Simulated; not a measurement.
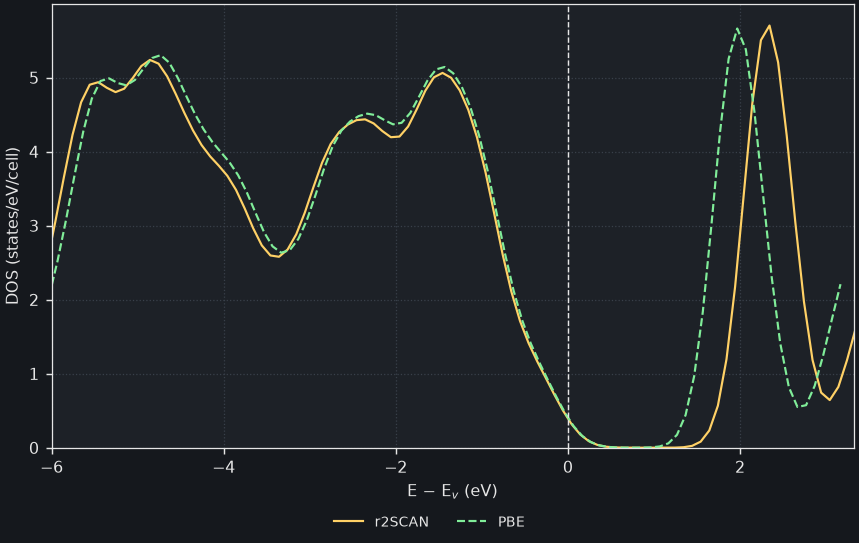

Total densities of states of HfTiO$_{4}$, space group R-3m (No. 166), 6 atoms in the primitive cell, relaxed with r2SCAN (a = 3.509 Å, c = 16.876 Å (hexagonal axes)), by two methods on the same cell. The DOS curves are built from the levels of the k mesh with Gaussians 0.55 eV wide, which also blur the band edges; ripples of that width can come from the mesh. Each is counted from its own valence-band top.

### How do the methods compare?

r2SCAN gives a gap of 1.89 eV and PBE gives a gap of 1.53 eV.

Settings. r2SCAN: built-in PAW set, no spin polarisation, no spin-orbit coupling, 8×8×8 k mesh, 500 eV cutoff, fixed occupations. PBE: built-in PAW set, no spin polarisation, no spin-orbit coupling, 8×8×8 k mesh, 420 eV cutoff, Fermi-Dirac smearing of 0.02 eV.

Gaps are the smallest over all k points computed. The cell is at 6 GPa in PBE and 0 GPa in r2SCAN. Spin-orbit coupling is left out, which matters for Hf. LDA, GGA and most meta-GGA functionals understate gaps. The cell was built by a generator and needn't be a form met in nature. r2SCAN: the PAW data sets were made with another functional.

Wall times with 6 atoms in the input: PBE band structure, 3.8 s; r2SCAN single point, 6.4 s. They ran on 4 threads of Intel Xeon Platinum 8259CL (Skylake/Cascade Lake). The times give a sense of scale, and aren't a controlled comparison. The hosts were shared with other jobs. The program was a development build.
